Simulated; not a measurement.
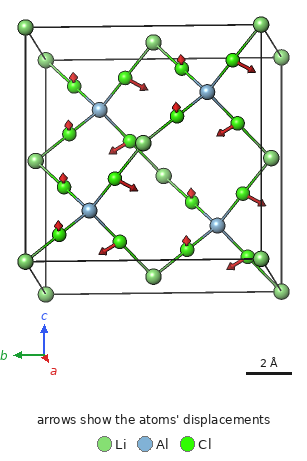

The lowest optical mode of solid LiAlCl$_{4}$ (a generated structure), space group F-43m (No. 216), at the zone centre. Displacements are drawn as red arrows; their common scale and sign are arbitrary. Style: ball-and-stick. Shown: the conventional cell (4 times the calculation's cell), from a free direction. Lengths and directions refer to the drawn axes.

Level of theory: DFT PBE, scalar-relativistic, plane waves, PAW. (plane-wave cutoff 420 eV; k-point mesh 4 × 4 × 4; occupations fixed; no spin polarisation)

Frequencies are those without the non-analytic (LO–TO) term.

Is the structure stable against all modes at this point?

Answer. No. This is the T₁ mode (triply degenerate; one member of the set is drawn) at 48i cm⁻¹, the lowest optical level, silent by symmetry (neither infrared- nor Raman-active). The Li and Al atoms stay at rest; atoms of one kind move against one another, with no net shift of their sublattice; the Cl–Li, Al–Cl bond lengths don't change to first order, so for these it is a bending, tilting or sliding motion. The frequency is imaginary, so the structure is unstable against this distortion. Freezing in the drawn pattern lowers the space group from F-43m to Cm (No. 8).

Time and hardware: the PBE phonon run behind this took 2.1 min of wall time on one thread of Arm Neoverse V1, with a peak memory of 1.1 GiB. The command was `dft run input.yaml --threads 1 --pin off --max-ram 2048MiB --backend cpu --events-out ev --progress --plain --runs-dir out`. The host was shared, and the program was a development build.
